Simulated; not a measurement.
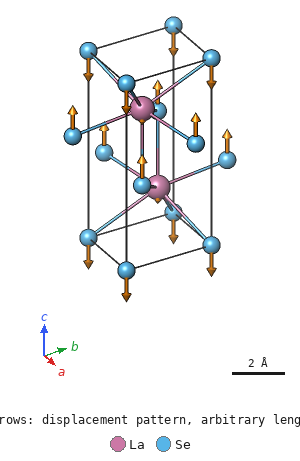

One vibrational mode of crystalline La2Se3 (a generated structure) at the zone centre. Displacements are drawn as orange arrows; their common scale and sign are arbitrary. A ball-and-stick model of the cell of the calculation, seen slightly off an axis.

Computed with an electronic-structure code, DFT PBE, scalar-relativistic, plane waves, PAW. (plane-wave cutoff 420 eV; k-point mesh 6 × 6 × 4; occupations fixed; no spin polarisation)

Frequencies are those without the non-analytic (LO–TO) term.

Describe the mode and give its frequency.

Answer. This is the A₂u mode at 139 cm⁻¹, optical level 6 of 8, counted from below, infrared-active by symmetry. The Se (1a) and La sublattices move against the Se (2d) sublattice, along c; it stretches the La–Se bonds (3.06 Å); the kinetic energy is shared as Se 92 %, La 8 %. Its infrared intensity is 1.8 (D/Å)²/amu.

Time and hardware: the PBE phonon run behind this took 13 min of wall time on one thread of Arm Neoverse V2, with a peak memory of 1.6 GiB. The host was shared with other jobs. The program was a development build.
